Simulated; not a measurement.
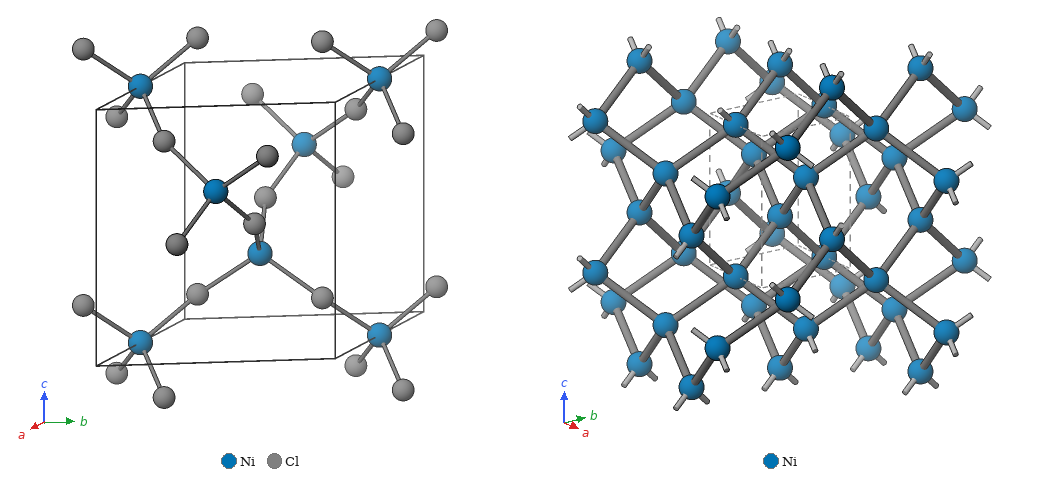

Left: the structure. Right: its underlying net. Nodes are coloured by element. Edges to nodes outside the piece are drawn as stubs.

NiCl₂ (space group P6_222, No. 180): the geometry relaxed with the program, DFT PBE, scalar-relativistic, plane waves, PAW; the starting structure was generated, so it need not be a known form of this composition.

Bonds are taken as Cl–Ni below 2.5 Å; no other contact counts. Atoms with one bond or none are removed and atoms with two bonds are replaced by edges, until no such atom is left.

The result is a uninodal 4-connected, three-periodic net: Ni is a 4-connected node. Cl becomes part of the edges. It is the qtz net, known from quartz. It is a single net, without interpenetration.

```tsv
node	links	point symbol	coordination sequence
Ni	4	6⁴·8²	4 12 30 52
```

Cost: the PBE cell relaxation behind this (9 atoms in its input) took 2.7 min on one thread of Arm Neoverse V2, with a peak memory of 0.67 GiB. The host was shared, so the time is rough. The program was a development build.
